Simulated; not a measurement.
Run report: Al₁₅Cu₈, density-of-states calculation (part 2 of 2)

Continued. System: Al₁₅Cu₈ (23 atoms in the cell). Method: DFT r2SCAN, scalar-relativistic, plane waves, PAW, no spin polarisation; cutoff 500 eV, 6×5×5 k-mesh, Gaussian smearing of 0.1 eV. The structure was built on a prototype by a generator; it need not be a known phase. It belongs to a series of runs on one base structure; here: 1 of 16 Al atoms taken out at random, relaxed.

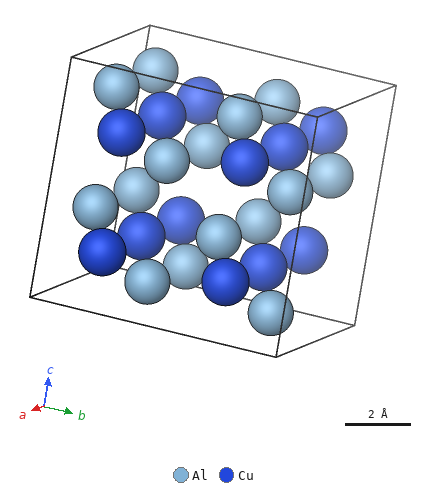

The input geometry (spheres-only view of the cell of the calculation, seen slightly off an axis). An atom can appear more than once, as a periodic image.

**Output, continued**
```
  k-point 2: bands = ["-108.9485", "-108.9469", "-108.9460", "-108.9432", "-108.6110", "-108.6075", "-108.6063", "-108.6000", "-64.7596", "-64.7581", "-64.7571", "-64.7542", "-64.7315", "-64.7294", "-64.7286", "-64.7254", "-64.7253", "-64.7238", "-64.7234", "-64.7205", "-64.4452", "-64.4408", "-64.4405", "-64.4330", "-64.4302", "-64.4267", "-64.4255", "-64.4196", "-64.3512", "-64.3489", "-64.3463", "-64.3414", "-1.2701", "-0.5337", "1.0038", "1.0889", "1.1593", "1.3855", "1.5685", "1.9401", "2.8319", "2.9012", "3.0691", "3.3093", "3.4319", "3.6111", "3.8253", "3.9840", "4.0369", "4.1033", "4.2150", "4.2189", "4.2386", "4.2864", "4.3937", "4.4002", "4.4174", "4.4258", "4.5220", "4.5433", "4.6481", "4.6791", "4.6903", "4.7013", "4.7363", "4.7503", "4.7693", "4.7738", "4.7826", "4.8283", "4.8294", "4.8545", "4.8817", "4.9250", "4.9313", "4.9718", "4.9735", "4.9990", "5.0160", "5.0370", "5.0701", "5.0900", "5.1260", "5.2127", "5.2752", "5.6584", "6.1972", "6.3399", "6.4715", "6.9756", "7.1637", "7.3962", "7.5246", "7.5730", "7.6835", "7.9288", "8.1795", "8.5196", "8.6587", "8.8976", "9.9735", "10.2231", "10.3662", "10.4642", "10.7885", "10.9216", "11.0361", "11.0864", "11.1335", "11.7228"]
  k-point 75: bands = ["-108.9485", "-108.9469", "-108.9460", "-108.9432", "-108.6110", "-108.6075", "-108.6063", "-108.6000", "-64.7596", "-64.7581", "-64.7571", "-64.7542", "-64.7315", "-64.7294", "-64.7286", "-64.7254", "-64.7253", "-64.7237", "-64.7234", "-64.7205", "-64.4452", "-64.4408", "-64.4405", "-64.4330", "-64.4302", "-64.4267", "-64.4255", "-64.4196", "-64.3512", "-64.3489", "-64.3463", "-64.3414", "-0.9317", "-0.5518", "-0.0250", "0.4960", "1.3127", "1.8466", "2.0839", "2.3849", "2.6837", "2.9639", "3.1631", "3.3540", "3.6037", "3.7571", "3.8911", "3.9248", "3.9888", "4.1004", "4.1847", "4.2297", "4.2495", "4.2957", "4.3106", "4.3634", "4.4002", "4.4400", "4.4552", "4.4752", "4.5512", "4.5704", "4.6230", "4.6662", "4.6751", "4.6842", "4.7200", "4.7281", "4.7642", "4.8070", "4.8445", "4.8800", "4.9104", "4.9485", "4.9715", "5.0086", "5.0231", "5.0598", "5.0797", "5.1123", "5.1779", "5.1919", "5.2702", "5.4437", "5.8120", "5.9118", "6.0126", "6.1739", "6.4670", "6.5247", "6.9353", "7.0697", "7.2541", "7.4869", "7.6375", "7.8221", "8.1019", "8.2606", "8.3953", "8.6092", "9.0558", "9.3202", "10.0266", "10.9643", "11.1981", "11.4026", "11.6212", "11.8158", "12.0000", "12.2433"]
--- Löwdin populations: 23 sites ---
  site symbol       q [e]
     0     Al      3.2359
     1     Al      3.2211
     2     Al      3.2246
     3     Al      3.2478
     4     Al      3.2215
     5     Al      3.1733
     6     Al      3.2481
     7     Al      3.2224
     8     Al      3.2437
     9     Al      3.2631
    10     Al      3.2641
    11     Al      3.2455
    12     Al      3.2439
    13     Al      3.2445
    14     Al      3.2638
    15     Cu     18.3537
    16     Cu     18.3537
    17     Cu     18.3534
    18     Cu     18.3845
    19     Cu     18.3847
    20     Cu     18.3848
    21     Cu     18.3540
    22     Cu     18.3854
  spilling = 0.007526 (of n_electrons = 197.000000)
```

**File populations.tsv**
```
# site	symbol	l	j	q
# orbitals = lowdin
# n_electrons = 197.000000
# spilling = 0.007526
0	Al	0_3S	-	0.928669
0	Al	1_3P	-	2.307221
1	Al	0_3S	-	0.999425
1	Al	1_3P	-	2.221723
2	Al	0_3S	-	0.999172
2	Al	1_3P	-	2.225392
3	Al	0_3S	-	0.976199
3	Al	1_3P	-	2.271604
4	Al	0_3S	-	0.999044
4	Al	1_3P	-	2.222438
5	Al	0_3S	-	1.005661
5	Al	1_3P	-	2.167610
6	Al	0_3S	-	0.977063
6	Al	1_3P	-	2.271036
7	Al	0_3S	-	0.998169
7	Al	1_3P	-	2.224222
8	Al	0_3S	-	0.935734
8	Al	1_3P	-	2.308014
9	Al	0_3S	-	0.929388
9	Al	1_3P	-	2.333664
10	Al	0_3S	-	0.926773
10	Al	1_3P	-	2.337352
11	Al	0_3S	-	0.934731
11	Al	1_3P	-	2.310787
12	Al	0_3S	-	0.935121
12	Al	1_3P	-	2.308794
13	Al	0_3S	-	0.934795
13	Al	1_3P	-	2.309669
14	Al	0_3S	-	0.928179
14	Al	1_3P	-	2.335589
15	Cu	0_3S	-	1.981089
15	Cu	0_4S	-	0.686088
15	Cu	1_3P	-	5.995593
15	Cu	2_3D	-	9.690962
16	Cu	0_3S	-	1.981070
16	Cu	0_4S	-	0.685922
16	Cu	1_3P	-	5.995578
16	Cu	2_3D	-	9.691171
17	Cu	0_3S	-	1.981059
17	Cu	0_4S	-	0.685868
17	Cu	1_3P	-	5.995593
17	Cu	2_3D	-	9.690844
18	Cu	0_3S	-	1.983127
18	Cu	0_4S	-	0.698824
18	Cu	1_3P	-	5.995289
18	Cu	2_3D	-	9.707282
19	Cu	0_3S	-	1.983168
19	Cu	0_4S	-	0.698843
19	Cu	1_3P	-	5.995296
19	Cu	2_3D	-	9.707395
20	Cu	0_3S	-	1.983134
20	Cu	0_4S	-	0.698946
20	Cu	1_3P	-	5.995294
20	Cu	2_3D	-	9.707396
21	Cu	0_3S	-	1.981089
21	Cu	0_4S	-	0.686033
21	Cu	1_3P	-	5.995579
21	Cu	2_3D	-	9.691262
22	Cu	0_3S	-	1.983197
22	Cu	0_4S	-	0.699281
22	Cu	1_3P	-	5.995303
22	Cu	2_3D	-	9.707625
```

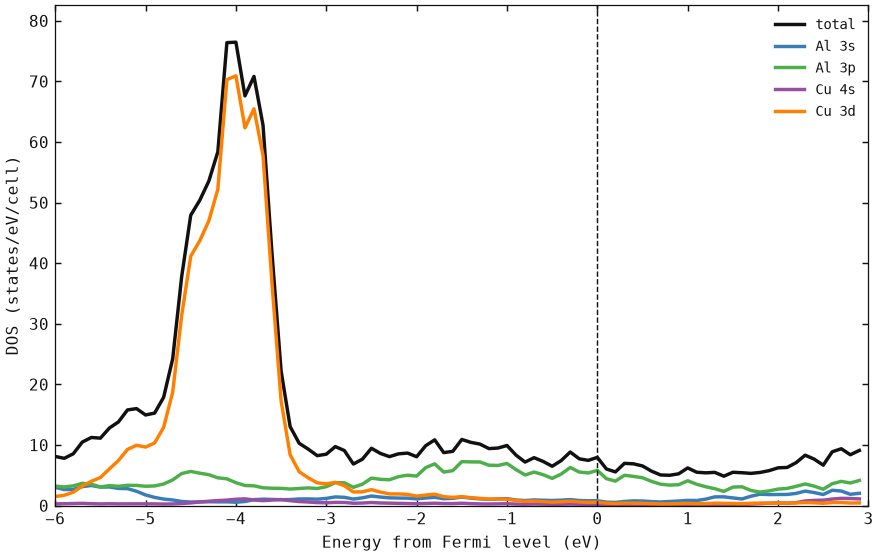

Density of states (projected on Löwdin-orthogonalised atomic shells), with energies from the Fermi level. There are states at the Fermi level: a metal at this level of theory.

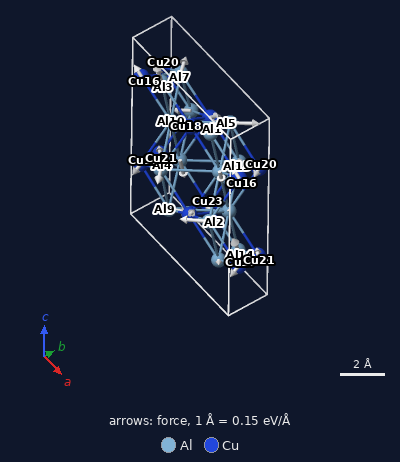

Forces on the atoms as white arrows (ball-and-stick view of the cell of the calculation, seen slightly off an axis; atoms are numbered from 1 in the order of the input); the smallest are left out. The largest act on Al2, Al5 (0.21 eV/Å); Al3 (0.20 eV/Å); Al8 (0.19 eV/Å); Al9 (0.15 eV/Å), among others. The geometry is not a stationary point of this energy.

This output came from the following input.

**Input**
```yaml
crystal:
  lattice:
    - [3.973547, -3.973553, 5.952442]
    - [-3.973423, -3.974108, -5.952923]
    - [3.972523, 3.973429, -5.951806]
  atoms:
    - { symbol: Al, position: [0.7491632036, 0.1242280764, 0.8744087865] }
    - { symbol: Al, position: [0.7461462825, 0.1230735278, 0.3725547607] }
    - { symbol: Al, position: [0.2492287796, 0.1230066983, 0.8754234244] }
    - { symbol: Al, position: [0.2491510635, 0.1297304938, 0.3796688537] }
    - { symbol: Al, position: [0.7516528877, 0.6253967979, 0.8754253739] }
    - { symbol: Al, position: [0.7491586978, 0.6242642449, 0.3739681039] }
    - { symbol: Al, position: [0.2485275272, 0.6184318339, 0.8681018185] }
    - { symbol: Al, position: [0.2489302644, 0.6256946209, 0.3726855648] }
    - { symbol: Al, position: [0.2416478012, 0.3705896942, 0.1205415364] }
    - { symbol: Al, position: [0.2491402882, 0.3741459686, 0.6243350288] }
    - { symbol: Al, position: [0.7490270812, 0.3761098013, 0.1258538378] }
    - { symbol: Al, position: [0.7489691205, 0.3706254848, 0.6276238643] }
    - { symbol: Al, position: [0.2563827626, 0.878014705, 0.627688395] }
    - { symbol: Al, position: [0.7494605635, 0.8783284707, 0.1206425363] }
    - { symbol: Al, position: [0.7487776531, 0.8723972143, 0.6223366206] }
    - { symbol: Cu, position: [0.9976749578, 0.2457213558, 0.7467867111] }
    - { symbol: Cu, position: [0.9981160908, 0.2517262157, 0.2504586486] }
    - { symbol: Cu, position: [0.5003659134, 0.2514452519, 0.7524818317] }
    - { symbol: Cu, position: [0.4982536143, 0.2509108494, 0.2512790841] }
    - { symbol: Cu, position: [0.9998667887, 0.74710523, 0.7476897155] }
    - { symbol: Cu, position: [0.9998473622, 0.7523296098, 0.2512826507] }
    - { symbol: Cu, position: [0.5000260805, 0.7480753907, 0.746908476] }
    - { symbol: Cu, position: [0.4981004269, 0.7470763068, 0.2457802888] }
basis:
  ecutwfc: 500
kpoints:
  mp_grid: { grid: [6, 5, 5] }
hamiltonian:
  xc: r2scan
scf:
  occupations: { method: gaussian, width: 0.1 }
  n_extra_bands: 11
output:
  forces: true
  stress: true
  eigenvalues: true
  populations: true
  dos:
    method: { smearing: { sigma: 0.1, scheme: gaussian } }
    projected: true
    de: 0.02
```

Launch command:
```bash
dft run input.yaml --threads 4 --pin off --max-ram 9216MiB --backend cpu --events-out ev --progress --plain --runs-dir out
```

**Key numbers**

```json
{"quantity": "outcome", "value": "converged"}
{"quantity": "space group (tolerance 0.01 Å)", "value": "I-4m2 (119)"}
{"quantity": "electrons treated", "value": "197"}
{"quantity": "free energy", "value": "−61158.7600 eV"}
{"quantity": "Fermi energy", "value": "8.780 eV"}
{"quantity": "gap on the k-point mesh", "value": "none (metallic)"}
{"quantity": "pressure", "value": "−0.07 GPa"}
{"quantity": "largest force (length of the vector)", "value": "0.214 eV/Å"}
{"quantity": "hardware", "value": "4 threads of AMD EPYC (Zen 3), 32 GiB of memory available, shared host"}
{"quantity": "wall time", "value": "4.4 min (CPU time 18 min)"}
{"quantity": "peak memory", "value": "3.7 GiB"}
```
